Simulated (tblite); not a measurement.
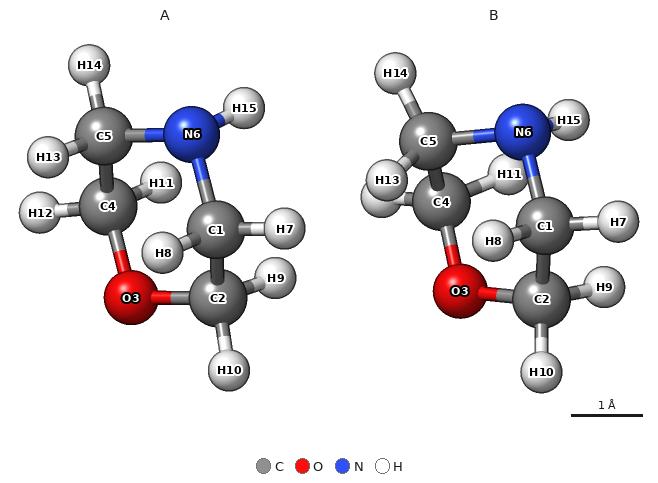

Two geometries of C₄H₉NO, drawn at one scale. One is the start of a relaxation, the other its converged end. The picture is a ball-and-stick view, seen from a free direction.

Method: GFN2-xTB geometry optimisation, gas phase (tblite). 

**Which one is relaxed?**

Structure A is the relaxed one. Over 50 geometry steps the energy falls by 12.4 kcal/mol. The largest moves after the best rigid fit, 0.39 Å, are those of H11, H14 and H15. By element the largest moves are H 0.39 Å, N 0.13 Å, C 0.12 Å, O 0.11 Å. Near-neighbour distances that change, for instance: O3–C4 1.365 → 1.412 Å, N6–H15 1.050 → 1.018 Å, C4–H11 1.128 → 1.103 Å, C1–C2 1.509 → 1.534 Å. Among the angles between lasting bonds that change: O3–C4–H12 113.5° → 106.1°, C4–C5–N6 105.0° → 111.8°, C5–C4–H11 104.0° → 109.5°. Among other motions, torsion angles change about C4–C5 by about 25°, C5–N6 by about 20°.
